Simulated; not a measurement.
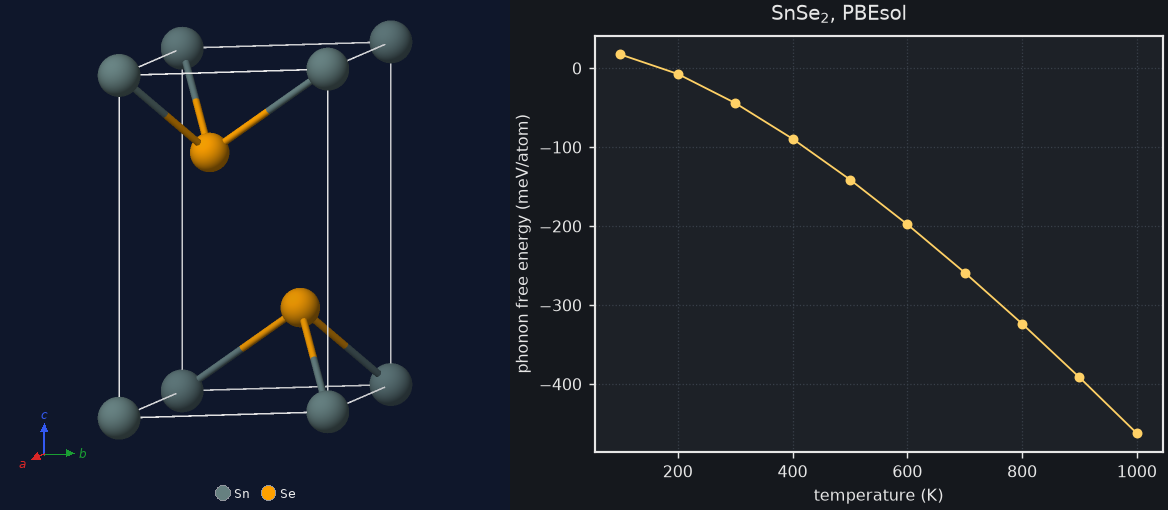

The figure shows the phonon free energy against temperature for SnSe₂, space group P-3m1 (No. 164) (cell built by us, not taken from a database). The conventional cell is drawn beside the plot.

Cell as given: a = 3.817 Å, b = 3.817 Å, c = 6.167 Å, α = 90.00°, β = 90.00°, γ = 120.00°; 3 atoms.

Method: plane-wave density functional theory, PAW datasets, Gaussian smearing 0.05 eV: harmonic lattice thermodynamics at fixed volume from displacements in the supercell given. Level: PBEsol, no spin polarisation.

- PAW set: soft_2
- wave cutoff: 420 eV
- k mesh of unit cell: 8×8×4
- supercell: (2, 2, 1)

### How does the phonon free energy vary with temperature?

It falls from 17 meV/atom at temperature 100 K to −462 meV/atom at 1000 K.

### What does the calculation give for the zero point phonon energy?

24.2 meV/atom.

Note: no dispersion term, layers or molecules are underbound.

Cost: the PBEsol phonon run behind this took 61 s (wall time) on 4 threads of Arm Neoverse V1, with a peak memory of 1.4 GiB. The host was shared, and the program was a development build.
